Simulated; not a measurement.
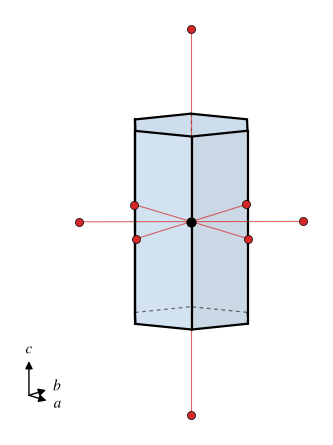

The Wigner–Seitz cell of the crystal's lattice, with lines to the lattice points that define its faces. Crystal: TaO2, coordinates from a relaxation with the program, DFT PBEsol, scalar-relativistic, plane waves, PAW; the starting structure was generated, so it need not be a known form of this composition. All values are computed from the atomic coordinates in the standard setting (tolerance 0.002 Å).

a = 3.009 Å, b = 3.009 Å, c = 5.263 Å, α = 90.00°, β = 90.00°, γ = 120.00°; lattice centring P.

Question: Which of Fedorov's five parallelohedra is it?

Answer: A hexagonal prism: 8 faces (6 with 4 edges, 2 with 6 edges), 18 edges, 12 vertices. Its volume is that of the primitive cell, 41.3 Å³.

Question: Which lattice vectors do the faces bisect?

Answer:
```json
{"example": "a + b", "length (Å)": "3.01", "faces": "6", "edges of each": "4", "area (Å²)": "9.1"}
{"example": "c", "length (Å)": "5.26", "faces": "2", "edges of each": "6", "area (Å²)": "7.8"}
```

Run time: the PBEsol cell relaxation behind this (3 atoms in its input) took 11 s of wall time on 4 threads (processor not recorded). The program was a development build.
